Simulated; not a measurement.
The compound is ZnSe (space group P6_3mc, No. 186), taken as the end point of a relaxation with the program, DFT, PBE, PAW with the program's default frozen-core files, scalar-relativistic; the starting structure was generated, so it need not be a known form of this composition.

```yaml
crystal:
  lattice:
    - [4.04748, 0.00000, 0.00000]
    - [-2.02374, 3.50522, 0.00000]
    - [0.00000, 0.00000, 6.64645]
  atoms:
    - { symbol: Zn, position: [0.33333, 0.66667, 0.00085] }
    - { symbol: Zn, position: [0.66667, 0.33333, 0.50085] }
    - { symbol: Se, position: [0.33333, 0.66667, 0.37515] }
    - { symbol: Se, position: [0.66667, 0.33333, 0.87515] }
```

Bonds are taken as Se–Zn below 2.8 Å; no other contact counts. Atoms with one bond or none are removed and atoms with two bonds are replaced by edges, until no such atom is left.

Derive the underlying net.

The result is a uninodal 4-connected, three-periodic net: Zn and Se are 4-connected nodes. It is the lon net, known from lonsdaleite, wurtzite and tridymite. It is a single net, without interpenetration.

```
     node  links  point symbol  coordination sequence
Zn and Se      4            6⁶       4 12 25 44 67 96
```

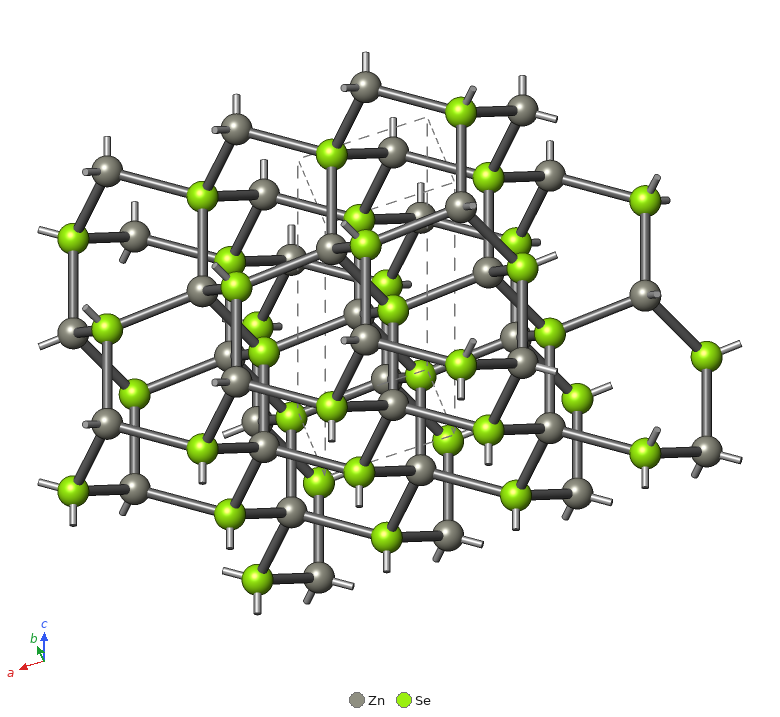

Nodes are coloured by element. Edges to nodes outside the piece are drawn as stubs.

Timing: the run behind this (4 atoms in its input) took 73 s (wall time) on one thread of Arm Neoverse V1. The command was `dft run input.yaml --threads 1 --pin off --max-ram 3072MiB --backend cpu --events-out ev --progress --plain --runs-dir out`. The host was shared, so the time is rough. The program was a development build.
